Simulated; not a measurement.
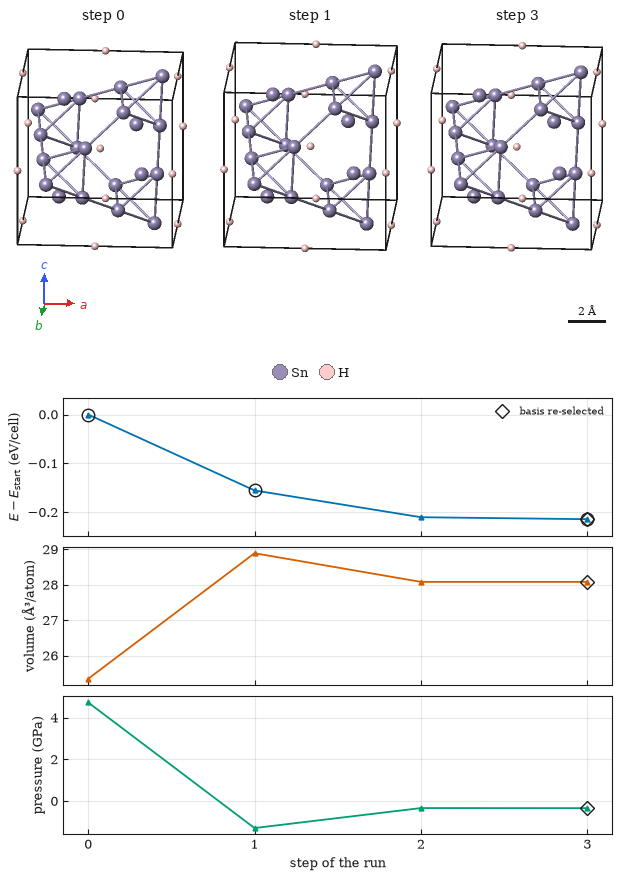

Frames of a relaxation of crystalline Sn5H (a generated structure, set up in F-43m) (coarse preliminary run), marked on the history of the run. A ball-and-stick model of the conventional cell (4 times the calculation's cell), seen from a free direction. Lengths and directions refer to the drawn axes.

Theory: DFT PBE, scalar-relativistic, plane waves, PAW. (plane-wave cutoff 420 eV; k-point mesh 4 × 4 × 4; occupations gaussian; smearing width 0.1 eV; no spin polarisation; cell and atoms relaxed; force threshold 0.04 eV/Å; at most 70 steps)

What happens along the run?

The largest moves relative to the cell, 0.022 Å, are those of Sn atoms. H stays in place. The volume changes by +10.8 %, with a = b = c 8.473 → 8.768 Å (+3.5 %). Some distances before and after: Sn–Sn 2.971 → 3.111 Å, Sn–Sn 3.020 → 3.089 Å. The space group stays F-43m (No. 216). The energy falls by 0.214 eV per cell of the calculation in 2 accepted moves (3 points after the start). Largest force component: 0.26 eV/Å at the start, 0.037 eV/Å at the end. The pressure goes from 4.73 to −0.34 GPa. The SCF was repeated once at an unchanged geometry on a basis and grid sized afresh for the cell, which shifted the energy by 4.0 meV per cell of the calculation at most. The run took 41 s on 1 thread of AMD EPYC (Zen 3) (shared host), peak memory 0.42 GiB. Energy changes below include the shifts from bases selected anew. From step 0 to 1: Sn atoms move most (0.05 Å), volume +14.0 %, energy −0.155 eV per cell of the calculation. From step 1 to 3: Sn atoms move most (0.03 Å), volume −2.8 %, energy −58.9 meV per cell of the calculation.

```json
{"step": "0", "E − E(0), meV/atom": "0.00", "largest force component, eV/Å": "0.2645", "pressure, GPa": "4.73", "volume, Å³/atom": "25.344", "note": ""}
{"step": "1", "E − E(0), meV/atom": "-25.90", "largest force component, eV/Å": "0.2591", "pressure, GPa": "-1.30", "volume, Å³/atom": "28.892", "note": ""}
{"step": "2", "E − E(0), meV/atom": "-35.04", "largest force component, eV/Å": "0.0375", "pressure, GPa": "-0.34", "volume, Å³/atom": "28.083", "note": ""}
{"step": "3", "E − E(0), meV/atom": "-35.71", "largest force component, eV/Å": "0.0375", "pressure, GPa": "-0.34", "volume, Å³/atom": "28.083", "note": "same geometry, new basis"}
```
